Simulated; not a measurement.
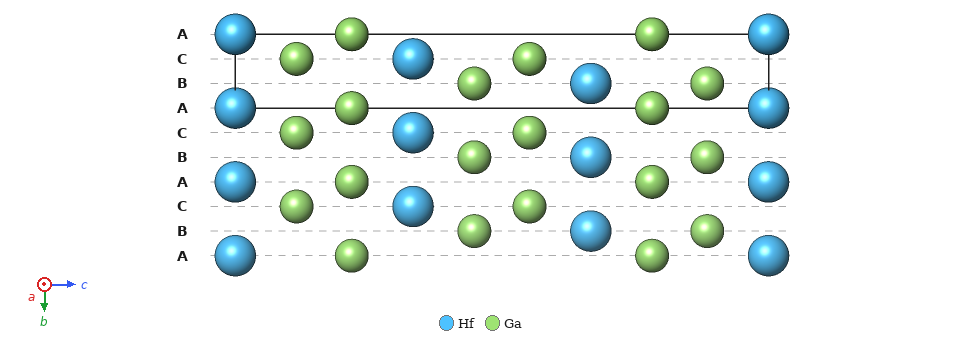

Projection along an edge of the hexagonal mesh, stacking direction c to the right. The dashed lines mark the three columns A (0, 0), B (1/3, 2/3) and C (2/3, 1/3). The sequence starts with the first layer at or above the cell's origin.

HfGa2: the geometry relaxed with the program, DFT PBE, scalar-relativistic, plane waves, PAW; the starting structure was generated, so it need not be a known form of this composition.

### Give the sequence of layers in one repeat, with element and column.

Hf(A) – Ga(C) – Ga(A) – Hf(C) – Ga(B) – Ga(C) – Hf(B) – Ga(A) – Ga(B) (nine layers in 19.68 Å).

Heights of the layers:

```json
{"layer": "1", "atoms (column)": "Hf(A)", "height (Å)": "0.00", "to next (Å)": "2.26"}
{"layer": "2", "atoms (column)": "Ga(C)", "height (Å)": "2.26", "to next (Å)": "2.04"}
{"layer": "3", "atoms (column)": "Ga(A)", "height (Å)": "4.30", "to next (Å)": "2.26"}
{"layer": "4", "atoms (column)": "Hf(C)", "height (Å)": "6.56", "to next (Å)": "2.26"}
{"layer": "5", "atoms (column)": "Ga(B)", "height (Å)": "8.82", "to next (Å)": "2.04"}
{"layer": "6", "atoms (column)": "Ga(C)", "height (Å)": "10.86", "to next (Å)": "2.26"}
{"layer": "7", "atoms (column)": "Hf(B)", "height (Å)": "13.12", "to next (Å)": "2.26"}
{"layer": "8", "atoms (column)": "Ga(A)", "height (Å)": "15.38", "to next (Å)": "2.04"}
{"layer": "9", "atoms (column)": "Ga(B)", "height (Å)": "17.42", "to next (Å)": "2.26"}
```

Time and hardware: the PBE cell relaxation behind this (3 atoms in its input) needed 7 min (wall time) on one thread (processor not recorded). The program was a development build.
